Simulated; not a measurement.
## What a change does: single-point calculation on Ti

System: Ti (Im-3m, 1 atom in the cell).
Method of run 1: DFT PBE, scalar-relativistic, plane waves, PAW, no spin polarisation.

The structure was made by a generator; it need not be a known phase. Text and figures count atoms from 1; the logs count them from 0 in places.

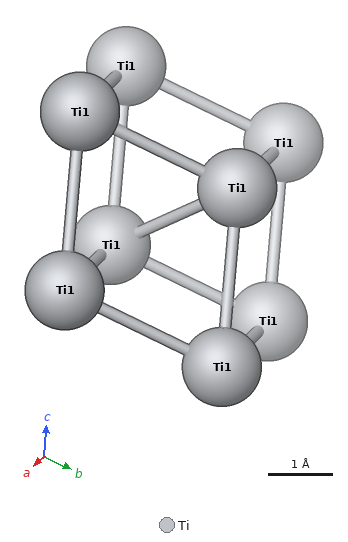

The input geometry (ball-and-stick view of the cell of the calculation, seen slightly off an axis; atoms are numbered from 1 in the order of the input).

**Input file, run 1**
```yaml
crystal:
  lattice:
    - [-1.6402841938, 1.6402841938, 1.6402841938]
    - [1.6402841938, -1.6402841938, 1.6402841938]
    - [1.6402841938, 1.6402841938, -1.6402841938]
  atoms:
    - { symbol: Ti, position: [0.0, 0.0, 0.0] }
basis:
  ecutwfc: 600
  ecutrho_ratio: 5
kpoints:
  mp_grid: { grid: [8, 8, 8] }
hamiltonian:
  xc: pbe
scf:
  occupations: { method: gaussian, width: 0.05 }
output:
  forces: true
  stress: true
  eigenvalues: true
```

Hardware: 4 threads of an x86-64 CPU, shared host.

**Output, shortened to warnings, some set-up lines, iterations and results (run 1)**
```
Basis set: ecut = 600 eV, 603 PW (Γ), exchange–correlation on 54×54×54 points (8 copies of the dense FFT grid, shifted against one another)
Symmetry: 48 space group operations
k-points: 29 of 512
Initial density: superposition of atomic densities (neutral atoms: chi_scale 0, normalization atom), corrected by the library's trained network
[...]
SCF iter   1: F=—  HF=-2499.557403 eV  |F-HF|=—  |Δ(HF+E_count)|=         —  Δρ=2.62e-3  dr2=1.21e-3  ethr=1.77e-3  ⟨swp⟩=4.6  Hψ=1555  notcnv=0
SCF iter   2: F=—  HF=-2499.556982 eV  |F-HF|=—  |Δ(HF+E_count)|=   4.21e-4  Δρ=1.22e-3  dr2=1.09e-4  ethr=1.01e-5  ⟨swp⟩=2.5  Hψ=667  notcnv=0  defer=5
SCF iter   3: F=—  HF=-2499.556966 eV  |F-HF|=—  |Δ(HF+E_count)|=   1.55e-5  Δρ=4.96e-4  dr2=1.89e-5  ethr=9.12e-7  ⟨swp⟩=2.2  Hψ=430  notcnv=0  defer=5
SCF iter   4: F=—  HF=-2499.556975 eV  |F-HF|=—  |Δ(HF+E_count)|=   8.34e-6  Δρ=1.32e-4  dr2=1.20e-6  ethr=1.58e-7  ⟨swp⟩=1.8  Hψ=330  notcnv=0  defer=5
SCF iter   5: F=-2499.556976 eV  HF=-2499.556976 eV  |F-HF|=1.63e-8  |Δ(HF+E_count)|=   1.09e-6  Δρ=1.53e-5  dr2=1.25e-8  ethr=1.00e-8  ⟨swp⟩=2.0  Hψ=340  notcnv=0  defer=5
SCF iter   6: F=-2499.556976 eV  HF=-2499.556976 eV  |F-HF|=9.69e-11  |Δ(HF+E_count)|=   1.78e-8  Δρ=1.06e-6  dr2=5.61e-11  ethr=1.04e-10  ⟨swp⟩=2.4  Hψ=945  notcnv=0
SCF 1 converged in 6 iterations: F = -2499.556976 eV  dr2 = 5.61e-11
SCF converged after 6 iterations
Free energy (F): -2499.556976 eV
Harris-Foulkes:  -2499.556976 eV  (|F-HF|=9.69e-11)
Internal energy: -2499.553765 eV  (E = F + TS)
E sigma→0 (E₀):  -2499.555370 eV
Entropy (-TS):   -0.003211 eV (-3.211 meV/atom)
Fermi energy:    12.866043 eV
--- Per-component energies (eV) ---
  E_band       = -159.863397
  E_kinetic    = 272.253342
  E_local      = -822.464619  (includes V_loc(G=0)·N_el)
  E_nonlocal   = 8.416217
  E_hartree    = 337.383605
  E_xc         = -97.275623
  E_vxc        = -121.681741  (∫ρ·V_xc dr)
  E_paw        = -1047.741495  (= ΣΔE_a)
  E_vpaw       = -171.153752  (= ΣTr[D̂ρ^β])
  E_aug_tail   = -0.000000  (compensation charges beyond the density's cutoff)
  E_ewald      = -1150.125192
  E_smearing   = -0.003211  (= −TS)
  E_closure    = 0.000000  (closes the sum)
  Σ components = -2499.556976   (vs F -2499.556976, Δ=0.00e0)
--- Forces (eV/Å), atoms counted from 1 ---
  atom   1  Ti     0.00000000    -0.00000000     0.00000000
  max |Σ_I F_I| component: 1.48e-31 eV/Å
--- Stress (GPa, compression-positive) ---
       -2.614373       0.000000       0.000000
        0.000000      -2.614373       0.000000
       -0.000000      -0.000000      -2.614373
  P = ⅓ Tr σ = -2.6144 GPa (-26.144 kbar)
```

For run 2 the input was changed thus:
```diff
-    - [-1.6402841938, 1.6402841938, 1.6402841938]
-    - [1.6402841938, -1.6402841938, 1.6402841938]
-    - [1.6402841938, 1.6402841938, -1.6402841938]
+    - [-1.6268651458, 1.6268651458, 1.6268651458]
+    - [1.6268651458, -1.6268651458, 1.6268651458]
+    - [1.6268651458, 1.6268651458, -1.6268651458]
```

What does this change do to the results?

With the same functional and potentials, run 2 lies 3.6 meV per atom lower. The pressure goes from −2.61 to −0.01 GPa. The volume per atom goes from 17.65 to 17.22 Å³. The cell is scaled evenly with the atoms at fixed fractional positions, so −ΔP/Δ ln V estimates the bulk modulus midway between the two volumes: about 110 GPa. The number of SCF iterations is the same.

**Output, shortened to warnings, some set-up lines, iterations and results (run 2)**
```
Basis set: ecut = 600 eV, 603 PW (Γ), exchange–correlation on 54×54×54 points (8 copies of the dense FFT grid, shifted against one another)
Symmetry: 48 space group operations
k-points: 29 of 512
Initial density: superposition of atomic densities (neutral atoms: chi_scale 0, normalization atom), corrected by the library's trained network
[...]
SCF iter   1: F=—  HF=-2499.560806 eV  |F-HF|=—  |Δ(HF+E_count)|=         —  Δρ=2.35e-3  dr2=8.57e-4  ethr=1.77e-3  ⟨swp⟩=4.6  Hψ=1548  notcnv=0
SCF iter   2: F=—  HF=-2499.560547 eV  |F-HF|=—  |Δ(HF+E_count)|=   2.59e-4  Δρ=1.09e-3  dr2=7.41e-5  ethr=7.14e-6  ⟨swp⟩=1.8  Hψ=594  notcnv=0  defer=3
SCF iter   3: F=—  HF=-2499.560548 eV  |F-HF|=—  |Δ(HF+E_count)|=   1.00e-6  Δρ=4.61e-4  dr2=1.51e-5  ethr=6.17e-7  ⟨swp⟩=2.3  Hψ=437  notcnv=0  defer=3
SCF iter   4: F=—  HF=-2499.560557 eV  |F-HF|=—  |Δ(HF+E_count)|=   9.27e-6  Δρ=1.99e-4  dr2=2.82e-6  ethr=1.26e-7  ⟨swp⟩=1.1  Hψ=293  notcnv=0  defer=3
SCF iter   5: F=—  HF=-2499.560559 eV  |F-HF|=—  |Δ(HF+E_count)|=   1.94e-6  Δρ=4.20e-5  dr2=1.22e-7  ethr=2.35e-8  ⟨swp⟩=2.0  Hψ=324  notcnv=0  defer=3
SCF iter   6: F=-2499.560559 eV  HF=-2499.560559 eV  |F-HF|=8.90e-10  |Δ(HF+E_count)|=   9.35e-8  Δρ=4.57e-6  dr2=1.47e-9  ethr=8.33e-10  ⟨swp⟩=4.1  Hψ=853  notcnv=0
SCF 1 converged in 6 iterations: F = -2499.560559 eV  dr2 = 1.47e-9
SCF converged after 6 iterations
Free energy (F): -2499.560559 eV
Harris-Foulkes:  -2499.560559 eV  (|F-HF|=8.90e-10)
Internal energy: -2499.557393 eV  (E = F + TS)
E sigma→0 (E₀):  -2499.558976 eV
Entropy (-TS):   -0.003166 eV (-3.166 meV/atom)
Fermi energy:    13.245110 eV
--- Per-component energies (eV) ---
  E_band       = -154.958490
  E_kinetic    = 272.894370
  E_local      = -808.912295  (includes V_loc(G=0)·N_el)
  E_nonlocal   = 8.453324
  E_hartree    = 332.942470
  E_xc         = -97.488322
  E_vxc        = -121.970846  (∫ρ·V_xc dr)
  E_paw        = -1047.835046  (= ΣΔE_a)
  E_vpaw       = -171.307366  (= ΣTr[D̂ρ^β])
  E_aug_tail   = -0.000000  (compensation charges beyond the density's cutoff)
  E_ewald      = -1159.611894
  E_smearing   = -0.003166  (= −TS)
  E_closure    = -0.000000  (closes the sum)
  Σ components = -2499.560559   (vs F -2499.560559, Δ=0.00e0)
--- Forces (eV/Å), atoms counted from 1 ---
  atom   1  Ti     0.00000000    -0.00000000     0.00000000
  max |Σ_I F_I| component: 2.63e-31 eV/Å
--- Stress (GPa, compression-positive) ---
       -0.009357      -0.000000      -0.000000
       -0.000000      -0.009357       0.000000
       -0.000000       0.000000      -0.009357
  P = ⅓ Tr σ = -0.0094 GPa (-0.094 kbar)
```

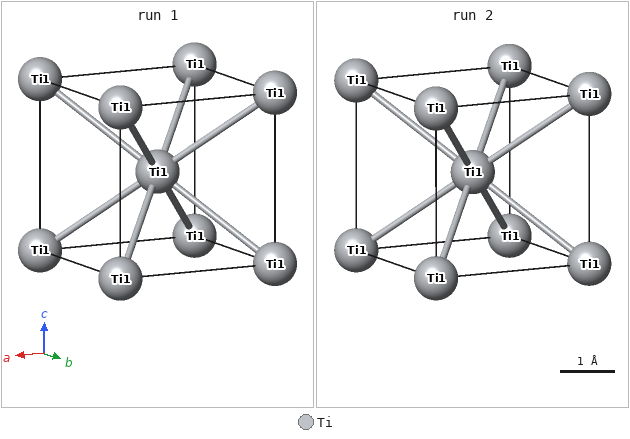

The two input geometries at one scale (ball-and-stick view of the cell 2 times as large as that of the calculation, set on its symmetry axes, seen at an oblique angle). No atom moves by more than 0.005 Å relative to the cell. Cell: a = b = c 3.281 → 3.254 Å (−0.8 %). Volume −2.4 %. Among the contacts that change: Ti1–Ti1 2.841 → 2.818 Å.

**The two runs side by side**

```csv
quantity,run 1,run 2
outcome,converged,converged
free energy per atom (eV),−2499.5570,−2499.5606
"energy per atom, smearing taken to zero (eV)",−2499.5554,−2499.5590
gap on the mesh (eV),0.00,0.00
pressure (GPa),−2.61,−0.01
volume per atom (Å³),17.65,17.22
largest force (eV/Å),0.000,0.000
SCF iterations,6,6
irreducible k-points,29,29
plane waves at Γ,603,603
```

Run times: two timed runs behind this (PBE single point) needed 0.23 s of wall time each, on 4 threads (processor not recorded). The program was a development build.
